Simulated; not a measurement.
# CdSe: what the fields show

Input file:

```
crystal:
  lattice:
    - [7.6165853, 0.0, 0.0]
    - [0.0, 7.6165853, 0.0]
    - [0.0, 0.0, 7.6165853]
  atoms:
    - { symbol: Cd, position: [0.5, 0.0, 0.75] }
    - { symbol: Cd, position: [0.75, 0.5, 0.0] }
    - { symbol: Cd, position: [0.0, 0.75, 0.5] }
    - { symbol: Cd, position: [0.5, 0.0, 0.25] }
    - { symbol: Cd, position: [0.25, 0.5, 0.0] }
    - { symbol: Cd, position: [0.0, 0.25, 0.5] }
    - { symbol: Se, position: [0.0, 0.5, 0.75] }
    - { symbol: Se, position: [0.75, 0.0, 0.5] }
    - { symbol: Se, position: [0.5, 0.75, 0.0] }
    - { symbol: Se, position: [0.0, 0.5, 0.25] }
    - { symbol: Se, position: [0.25, 0.0, 0.5] }
    - { symbol: Se, position: [0.5, 0.25, 0.0] }
basis:
  ecutwfc: 420
kpoints:
  mp_grid: { grid: [4, 4, 4] }
hamiltonian:
  xc: pbe
scf:
  occupations: { method: gaussian, width: 0.02 }
output:
  forces: true
  stress: true
  eigenvalues: true
  write_density: true
  write_potential: true
  elf: true
  volumetric_format: npy
relax:
  adjacent_minimum: "off"
  f_tol: 0.01
  max_steps: 80
  cell: { stress_tol: 0.05 }
```

Run with:

```sh
dft run input.yaml --threads 4 --pin off --max-ram 8192MiB --backend cpu --events-out ev --progress --plain --runs-dir out
```

Below, planes, directions and counts refer to the conventional cell (a = 7.62 Å, b = 7.62 Å, c = 7.62 Å, α = 90.00°, β = 90.00°, γ = 90.00°).

The fields are those of the run's last geometry, not of the input's.

Space group Pm-3n; a structure generated by program, which may or may not match a known phase.

Computed with DFT PBE, scalar-relativistic, plane waves, PAW.

The density is the valence pseudo-density of a PAW calculation; it isn't the true density close to the nuclei.

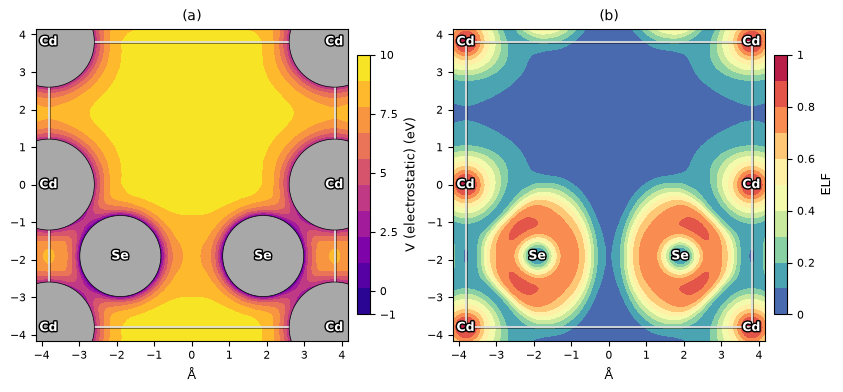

Figure 1. (a) electrostatic potential (local pseudopotential plus Hartree) felt by an electron; (b) electron localisation function on the (001) plane of the conventional cell. Grey discs cover the atomic cores in the potential map.

Q: Read the bonding off the picture.

A:
- The section cuts through Cd and Se sites.
- Cd–Se (2.69 Å): the ELF is about 0.40 at the midpoint and 0.15 at its lowest between the atoms.
- The features right at Cd lie inside the PAW spheres, where the map follows smoothed inner orbitals and isn't to be read closely.
- Outside the cores the potential energy rises away from the atoms and is highest about 3.8 Å from the nearest atoms; its zero is arbitrary.

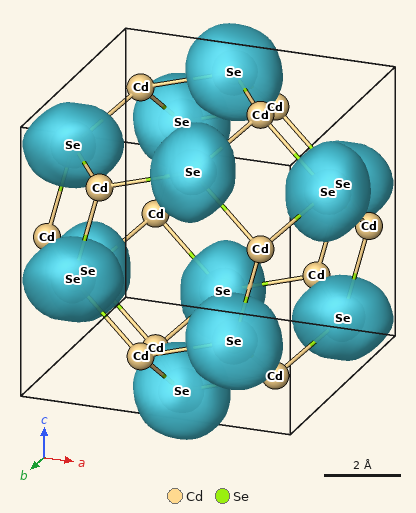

Figure 2. Isosurface of the electron localisation function at 0.7 (cyan), seen at an oblique angle. Only the valence region is drawn (cores and ρ < 0.01 e/Å³ removed). Sticks mark near contacts.

Q: Describe the localisation domains.

A: At this value the surface marks out six regions wrapped around Se (the valence shell of each), counted in one cell of 12 atoms. Any copies at cell faces, edges or corners count once.

Q: Does the calculation give a band gap?

A: It is gapped, with a Kohn–Sham gap of 0.65 eV on the k-point mesh (the band edges may lie off the mesh, which would make the gap smaller).

The PBE cell relaxation behind this (12 atoms in its input) took 22 s of wall time on 4 threads of Arm Neoverse V2, with a peak memory of 1.5 GiB. The host was shared, so the time is rough. The program was a development build.
